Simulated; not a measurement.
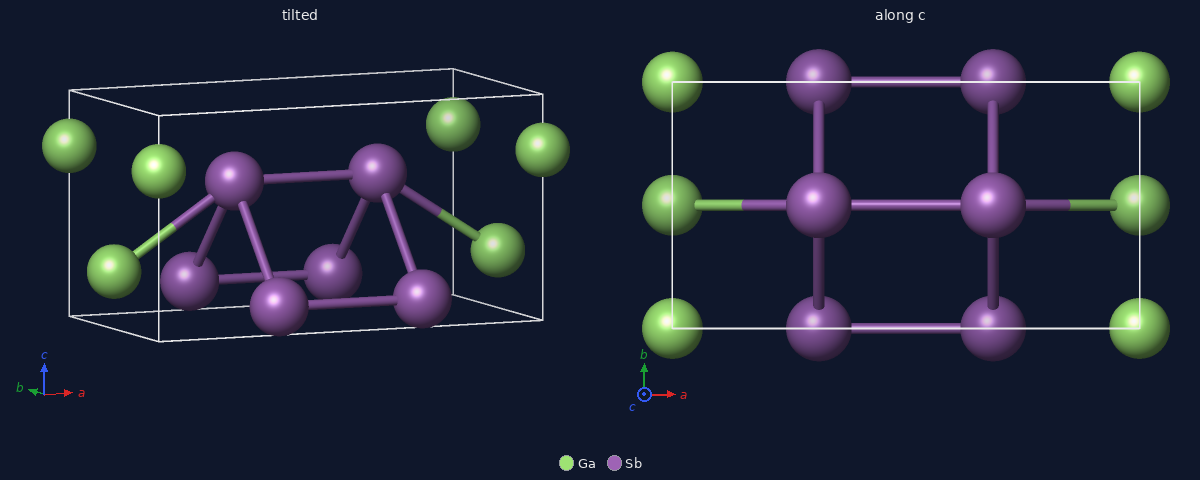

Ball-and-stick drawing of the structure, looking slightly off an axis and along the c axis. The conventional unit cell is drawn as a box. Cell: a = 8.26 Å, b = 4.35 Å, c = 4.48 Å, α = 90.00°, β = 90.00°, γ = 90.00°.

The initial geometry was a random cell made by a generator, so it need not be a real form of the compound. Earlier steps of the study may have refined or changed the cell and positions. A calculation with the program used it as input.

Question: Explain the picture.

Answer: Its composition is GaSb$_{2}$. It is base-centred orthorhombic, space group Amm2 (No. 38). Cell content 2 Ga, 4 Sb; Z = 2. With all contacts inside bonding distance counted, the coordination numbers are Ga 2 and Sb 6.

Level of theory and settings: DFT PBE, scalar-relativistic, plane waves, PAW, a basis cut at 420 eV, k-points about 0.13 Å⁻¹ apart, Gaussian smearing of 0.1 eV, no spin polarisation.

Question: What is the electronic character?

Answer: No gap: in this calculation bands cross the Fermi level.

Question: How charged are the atoms, by the Bader scheme?

Answer: Ga +0.14 e; Sb -0.07 e.

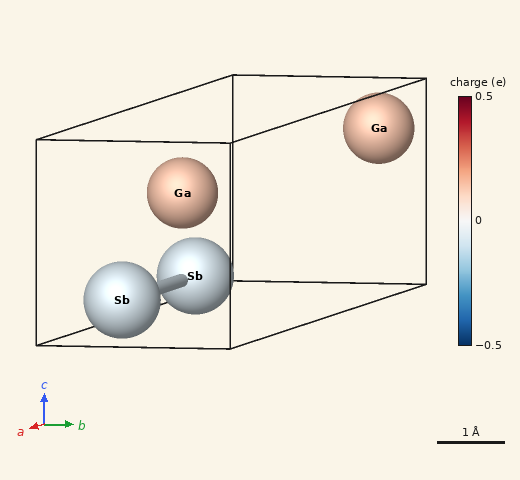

The atoms coloured by those charges. The run's cell of 3 atoms is drawn, so axes and origin can differ from the first picture.

Question: Does the calculation find this structure at rest?

Answer: Yes. All forces vanish to within 0.01 eV/Å. The pressure is 0.0 GPa, close to zero.

Run time: the PBE single point behind this (3 atoms in its input) needed 86 s of wall time on one thread of AMD EPYC 9R45 (Zen 5), with a peak memory of 1.1 GiB. Launch command: `dft run input.yaml --threads 1 --pin off --max-ram 2560MiB --backend cpu --events-out ev --progress --plain --runs-dir out`. The host was shared, so the time is rough. The program was a development build.
